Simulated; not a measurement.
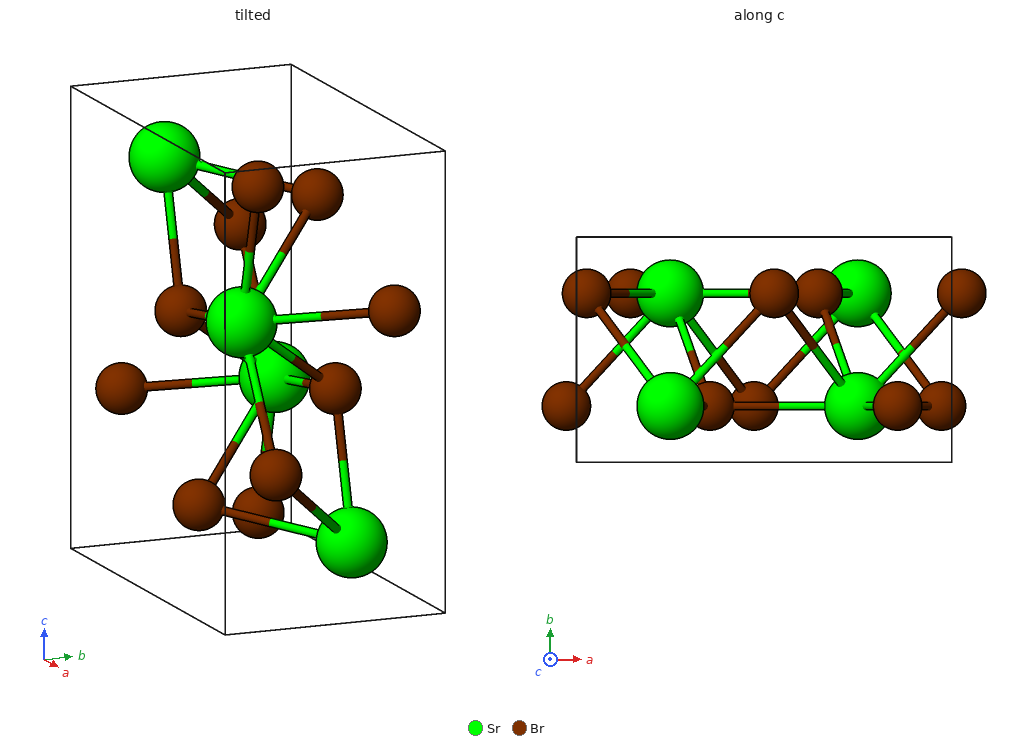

Drawn in the ball-and-stick manner and seen slightly off an axis and along the c axis. The frame is the conventional unit cell; atoms at its boundary are shown with their periodic copies. Cell: a = 7.99 Å, b = 4.80 Å, c = 9.55 Å, α = 90.00°, β = 90.00°, γ = 90.00°.

The structure is a generated cell, made by putting these elements into a known structure type (the compound may or may not exist in this form); no relaxation was done. The program was used for an electronic-structure calculation on it.

**Caption:**

Its composition is SrBr2. The atoms follow space group Pnma (No. 62); the Bravais lattice is primitive orthorhombic. One cell contains 4 Sr, 8 Br, 12 atoms in all. The neighbours of Sr are nine Br at about 3.1 to 3.6 Å. Br takes two kinds of site: 4c with four Sr in a distorted tetrahedral arrangement at about 3.1 to 3.2 Å; 4c with five Sr at about 3.3 to 3.6 Å. The bonds build a three-dimensional framework.

Calculation details: DFT, PAW plane waves, r2SCAN; a cutoff energy of 500 eV, k-points about 0.26 Å⁻¹ apart, Fermi-Dirac smearing of 0.1 eV, no spin polarisation.

**What is the electronic character?**

An insulator at this level, with a gap of 5.04 eV on the k-mesh.

**Give the Bader charge of each element.**

Sr +1.62 e; Br -0.81 e.

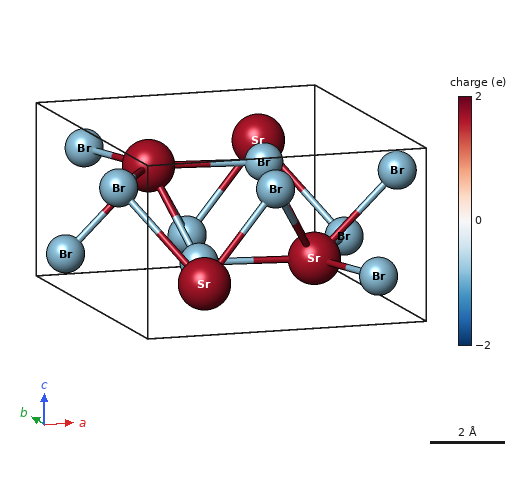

The atoms coloured by those charges. The run's cell of 12 atoms is drawn, so axes and origin can differ from the first picture.

**Is this the optimised geometry for these settings?**

No. The largest force is 0.14 eV/Å, on Br. The pressure is -0.1 GPa, close to zero.

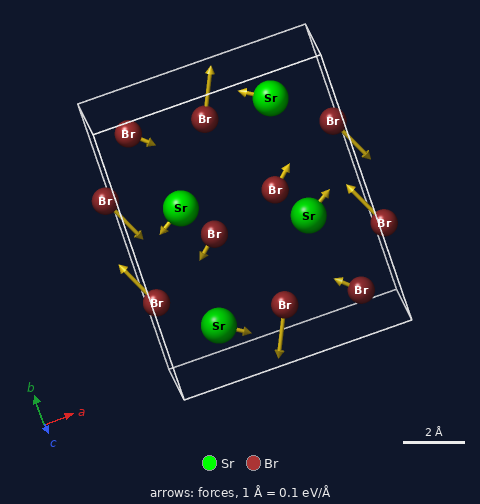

The forces as arrows. The run's cell of 12 atoms is drawn, so axes and origin can differ from the first picture.

Timing: the run behind this (12 atoms in its input) took 3.1 min (wall time) on one thread (processor not recorded). The program was a development build.
